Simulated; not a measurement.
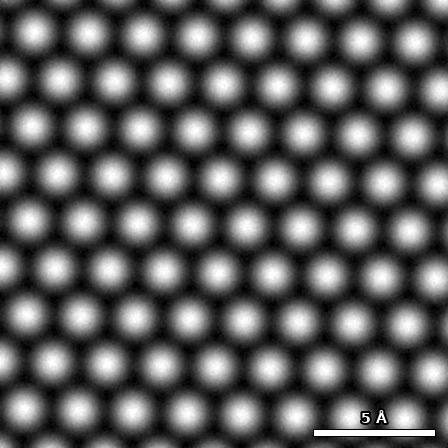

Dark-field STEM-like image of Co (P6/mmm, No. 191) along [001]. Simulation: incoherent imaging, intensity Z^1.7 per atom, probe width 1.30 Å, thin sample. The display is stretched by a gamma of 0.8; percentages refer to the linear signal. Shot noise was added. Model: the end point of a relaxation with DFT, RPBE, plane waves (420 eV) with PAW, scalar-relativistic; the starting structure was generated, so it need not be a known form of this composition.

**Interpret the image.**

The columns repeat on a hexagonal net with a repeat of 2.28 Å (plane group p6mm). All columns are alike (Co). The shortest distance between visible columns is 2.28 Å in projection. Along the beam the structure repeats every 2.42 Å (by the cell; the image doesn't show it).

The RPBE relaxation behind this (3 atoms in its input) needed 14 s on 2 threads (processor not recorded). The program was a development build.
